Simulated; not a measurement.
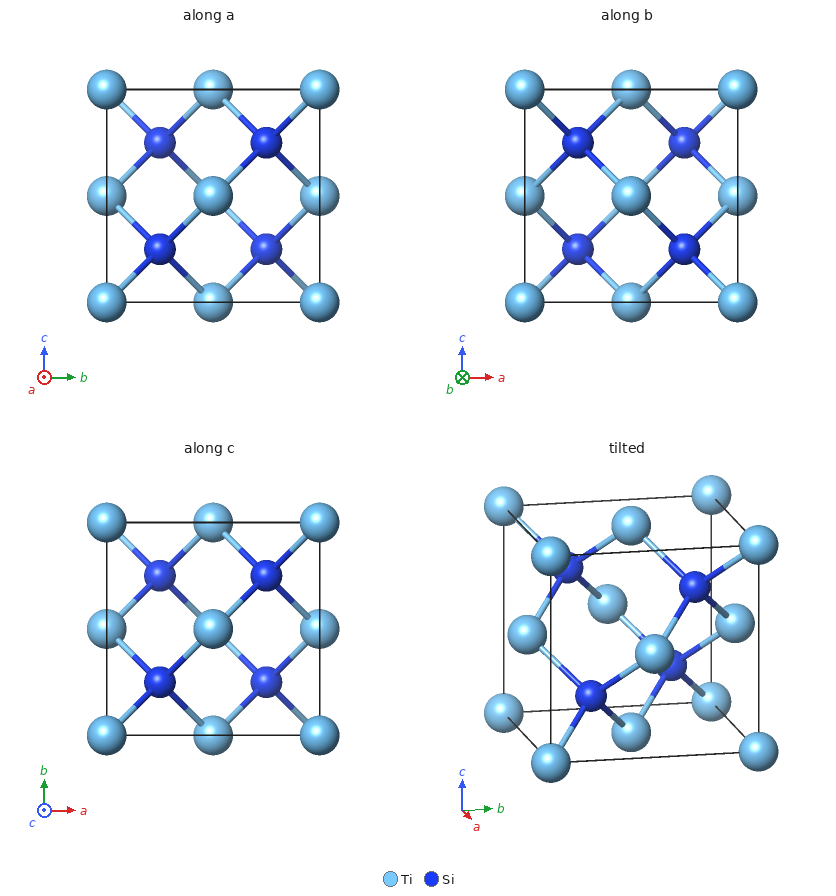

We look at a ball-and-stick model of the crystal along the a axis, along the b axis, along the c axis and slightly off an axis. The wireframe shows the conventional unit cell.

Lattice parameters: a = 5.791 Å, b = 5.791 Å, c = 5.791 Å, α = 90.00°, β = 90.00°, γ = 90.00°.

Put the structure into a table of Wyckoff sites.

Space group F-43m (No. 216).
```
atom  site       x       y       z
  Ti    4a  0.0000  0.0000  0.0000
  Si    4d  0.2500  0.2500  0.7500
```

Starting structure: a structure type filled with these elements by a generator (whether the compound takes this form wasn't checked). Earlier steps of the study may have refined or changed the cell and positions. It went into a calculation with the program.

Cost: a run of the PBE single point behind this (2 atoms in its input) took 11 s (wall time) on one thread of Intel Xeon Platinum 8259CL (Skylake/Cascade Lake), with a peak memory of 0.42 GiB. The host was shared with other jobs. The program was a development build.
